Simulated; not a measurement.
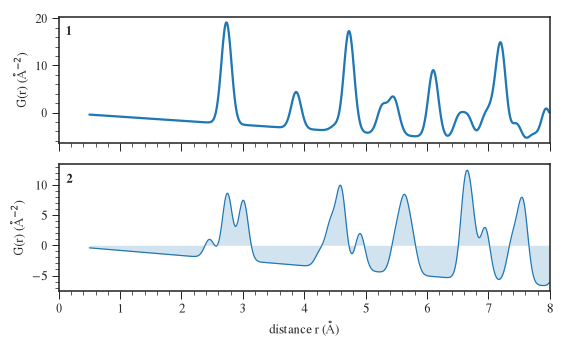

Simulated neutron pair distribution function, G(r) = R(r)/r − 4πρ₀r, summed over the atomic distances of the structure with each pair weighted by the product of the tabulated coherent neutron scattering lengths (natural isotope mix where the element has one); every distance is a Gaussian of σ = 0.08 Å.

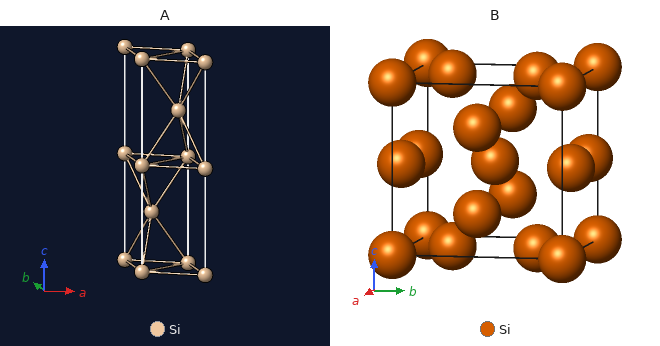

Candidate polymorphs:

A. Si, a = 2.719 Å, b = 2.719 Å, c = 9.020 Å, α = 90.00°, β = 90.00°, γ = 120.00°, P6_3/mmc

B. Si, a = 4.915 Å, b = 4.915 Å, c = 4.915 Å, α = 90.00°, β = 90.00°, γ = 90.00°, Pm-3n

Origins: A, coordinates from a relaxation with DFT, PBE, plane waves (420 eV) with PAW, scalar-relativistic; the starting structure was generated, so it need not be a known form of this composition; B, the input geometry of an electronic-structure calculation (not necessarily at equilibrium); the starting structure was generated, so it need not be a known form of this composition.

Match each curve to its structure.

curve 1 is A (Si, first clear peaks at 2.73 Å (Si–Si) and 3.87 Å (Si–Si)); curve 2 is B (Si, first clear peaks at 2.46 Å (Si–Si) and 2.75 Å (Si–Si)).

Cost: of two timed runs behind this (inputs of 4 to 8 atoms), the shorter needed 2.3 s of wall time and the longer 25 s, on 1 to 2 threads (processor not recorded). For example: PBE relaxation, 25 s on one thread. The program was a development build.
